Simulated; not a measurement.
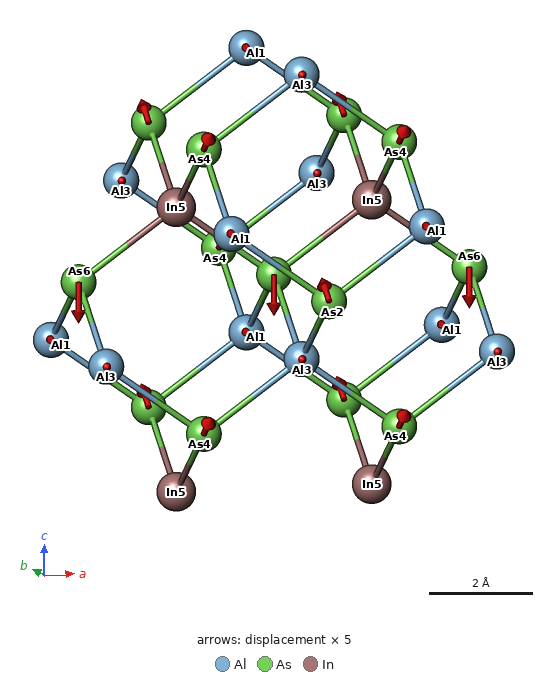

A relaxation of solid Al$_{2}$InAs$_{3}$ (a generated structure, set up in Imm2). The starting structure is drawn; red arrows show the displacements (the part carried along by the change of the cell is left out), 5 times their true length.

A ball-and-stick model of the atoms within 5.0 Å of the atom that moves most (axes of the conventional cell (2 times the calculation's cell)), seen slightly off an axis. Lengths and directions refer to the drawn axes.

Level of theory: DFT, PBE, plane waves, PAW.

The input:
```yaml
crystal:
  lattice:
    - [-1.9790244129, 5.9370732386, 2.7987631649]
    - [1.9790244129, -5.9370732386, 2.7987631649]
    - [1.9790244129, 5.9370732386, -2.7987631649]
  atoms:
    - { symbol: Al, position: [0.6666666667, 1.0, 0.6666666667] }
    - { symbol: As, position: [0.4166666667, 0.25, 0.1666666667] }
    - { symbol: Al, position: [0.3333333333, 0.0, 0.3333333333] }
    - { symbol: As, position: [0.0833333333, 0.25, 0.8333333333] }
    - { symbol: In, position: [0.0, 0.0, 0.0] }
    - { symbol: As, position: [0.75, 0.25, 0.5] }
kpoints:
  mp_grid: { grid: [8, 8, 8] }
hamiltonian:
  xc: pbe
scf:
  occupations: { method: fermi_dirac, width: 0.02 }
relax:
  f_tol: 0.005
  cell: {}
```

Run as
```bash
dft run input.yaml --threads 4 --pin off --max-ram 6451MiB --backend cpu --events-out ev --progress --plain --runs-dir out
```

Describe the change and its energy.

The largest move relative to the cell is that of As6, 0.16 Å along −c. By element the largest moves are As 0.16 Å, Al 0.03 Å. In stays in place. The drawn cell changes as follows: a 3.958 → 4.148 Å (+4.8 %), b 11.874 → 12.446 Å (+4.8 %), c 5.598 → 5.877 Å (+5.0 %); the volume changes by +15.3 %. Some distances before and after: As2–In5 2.424 → 2.674 Å, In5–As6 2.424 → 2.643 Å, Al1–As2 2.424 → 2.498 Å, Al1–As4 2.424 → 2.481 Å. Among the angles between lasting bonds that change: Al1–As6–Al3 109.5° → 116.4°, As6–In5–As6 109.5° → 103.4°, In5–As6–In5 109.5° → 103.4°. The space group stays Imm2 (No. 44). Over 4 accepted moves (5 points after the start) the energy falls by 181 meV per atom. Largest force component: 2.2 eV/Å at the start, 0.0021 eV/Å at the end. The pressure goes from 13.23 to 0.04 GPa. The SCF was repeated once at an unchanged geometry on a basis and grid sized afresh for the cell, which shifted the energy by 1.1 meV per atom at most.

Cost: the PBE relaxation behind this (6 atoms in its input) took 53 s of wall time on 4 threads of Arm Neoverse V2, with a peak memory of 0.73 GiB. The host was shared, and the program was a development build.
